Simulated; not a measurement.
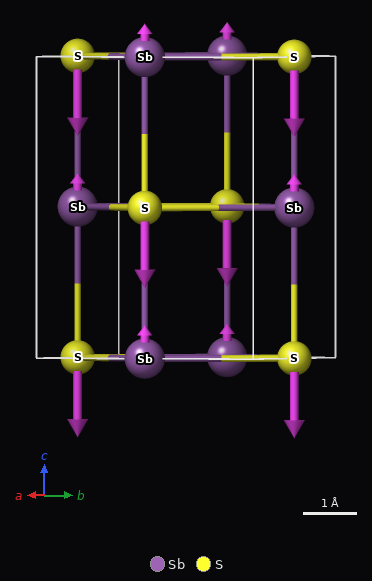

One vibrational mode of solid SbS (a generated structure) at the zone centre. The pink arrows give the relative displacements of the atoms. Style: ball-and-stick. Shown: the conventional cell (2 times the calculation's cell), from a free direction. Lengths and directions refer to the drawn axes.

Computed with DFT PBE, scalar-relativistic, plane waves, PAW. Set-up: plane-wave cutoff 420 eV; k-point mesh 20 × 20 × 20; occupations fermi dirac; smearing width 0.15 eV; no spin polarisation.

The frequencies depend somewhat on the k-mesh and the smearing.

### What mode is this, and where does it lie in the spectrum?

This is the B₁u mode at 122 cm⁻¹, the highest optical level, infrared-active by symmetry. The S sublattice moves against the Sb sublattice, along c; it stretches short S–Sb bonds (2.87 Å); the kinetic energy is shared as S 79 %, Sb 21 %. In this calculation the crystal has no gap, so free carriers would screen its infrared response.

Timing: the PBE phonon run behind this took 18 min of wall time on one thread of AMD EPYC (Zen 3), with a peak memory of 1.9 GiB. Launch command: `dft run input.yaml --threads 1 --pin off --max-ram 2560MiB --backend cpu --events-out ev --progress --plain --runs-dir out`. The host was shared, and the program was a development build.
